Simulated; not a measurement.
System: KBr, space group P6_3/mmc, 4 atoms in the cell, relaxed with r2SCAN; a = 5.618 Å, c = 6.554 Å (hexagonal axes). Starting point: PBE, built-in PAW set, no spin polarisation, no spin-orbit coupling, 6×6×2 k mesh, 420 eV cutoff, fixed occupations. Many-body step: G0W0 with empty bands 291, screening cutoff 80 eV and frequency treatment contour deformation.

In PBE the smallest gap over these k points is 4.19 eV, with direct gaps of 4.19 eV at Γ, 5.86 eV at A and 6.02 eV at K.

What does G0W0 give?

Over the k points that were corrected, the smallest gap goes from 4.19 eV in PBE (direct at Γ) to 6.64 eV in G0W0 (direct at Γ), a change of +2.45 eV (+59 %). Counted from the valence top, the lowest empty level moves by +2.45 eV at Γ, +2.55 eV at A and +2.59 eV at K; over the 14 points that were corrected the shifts run from +2.45 to +2.64 eV: a spread of 0.19 eV on a mean of 2.54 eV, so one scissor shift describes this level well. Only two empty levels a point were corrected, so a higher one could drop under them. The quasiparticle weight (renormalisation factor) lies between 0.81 and 0.87 for the top filled and first empty levels.

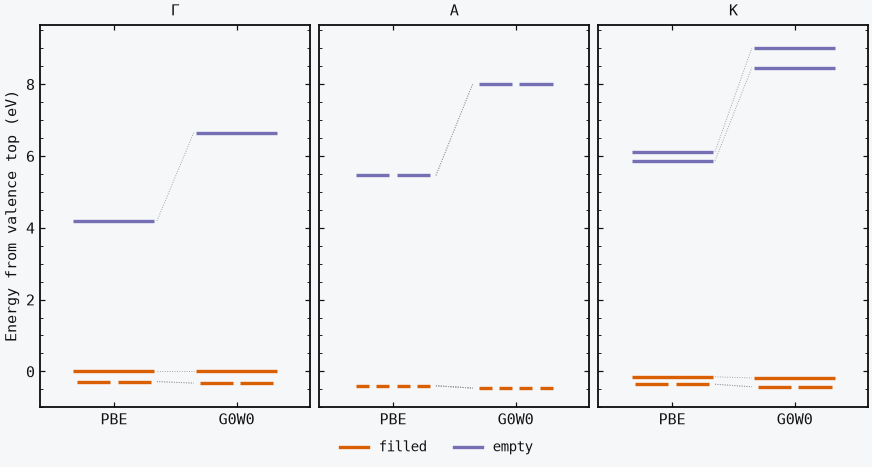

Levels at Γ, A and K in PBE and in G0W0, each set counted from its own valence top. Degenerate partners of corrected states are drawn at the same energy.

| k point | PBE direct gap (eV) | G0W0 direct gap (eV) |
| --- | --- | --- |
| Γ | 4.19 | 6.64 |
| A | 5.86 | 8.47 |
| K | 6.02 | 8.64 |

The k mesh is coarse (spacing up to 0.48 Å⁻¹), so the values aren't converged. Spin-orbit coupling is left out, which matters for Br. The usual form of KBr is rocksalt. Bands, cutoffs and mesh are finite, so these values aren't at the basis limit.

Time and hardware: the run behind this (4 atoms in its input) needed 7.3 min of wall time on 2 threads of Intel Xeon at 2.5 GHz (Skylake/Cascade Lake), with a peak memory of 0.88 GiB. Command: `dft run input.yaml --threads 2 --pin off --max-ram 3686MiB --backend cpu --events-out ev --progress --plain --runs-dir out`. The host was shared with other jobs. The program was a development build.
